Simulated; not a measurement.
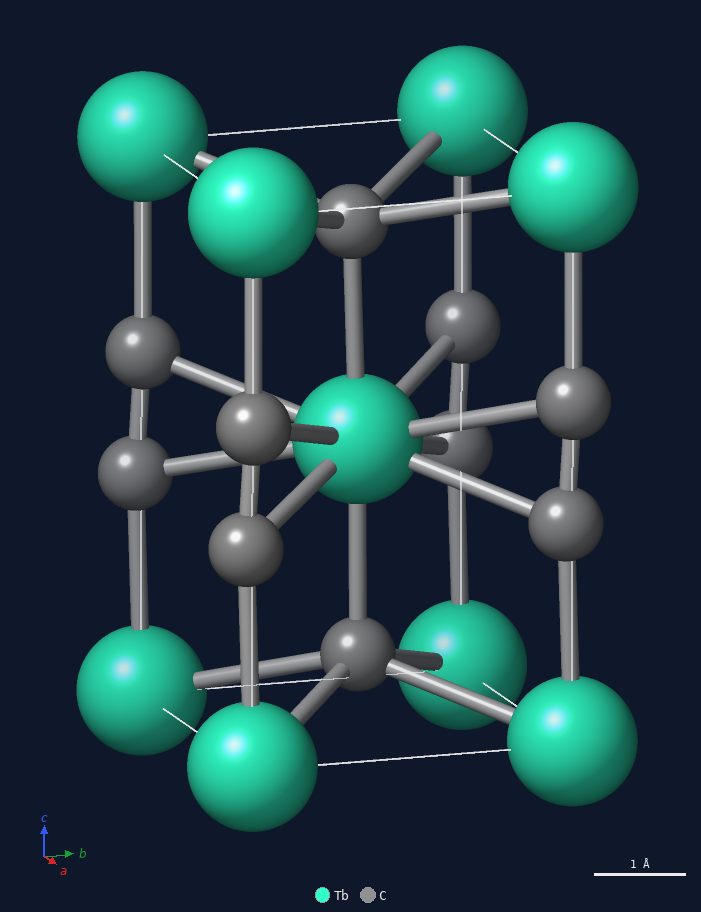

An orthographic ball-and-stick view of the structure, slightly off an axis. The parallelepiped is the drawn cell (a repeat of the simulation cell).

Edges and angles: a = 3.72 Å, b = 3.74 Å, c = 6.32 Å, α = 90.09°, β = 89.76°, γ = 89.52°.

Question: What composition does the cell have?

Answer: TbC2. The cell holds 2 Tb, 4 C, counting shared atoms by their share.

Question: What are the neighbours of Tb?

Answer: Each Tb has ten C at about 2.4 to 2.8 Å.

Question: How far does the bonding extend?

Answer: The bonds build a three-dimensional framework.

This is a known structure type with the cell strained and the atoms shaken on purpose, not relaxed. It was run through an electronic-structure code as a DFT input.

At this level of theory the cell isn't at rest (stretched, at -10 GPa), so its distances can differ from those at equilibrium, the more so the softer the solid.

The run behind this (3 atoms in its input) needed 2 min of wall time on one thread of AMD EPYC 7R43 (Zen 3), with a peak memory of 0.79 GiB. The host was shared with other jobs. The program was a development build.
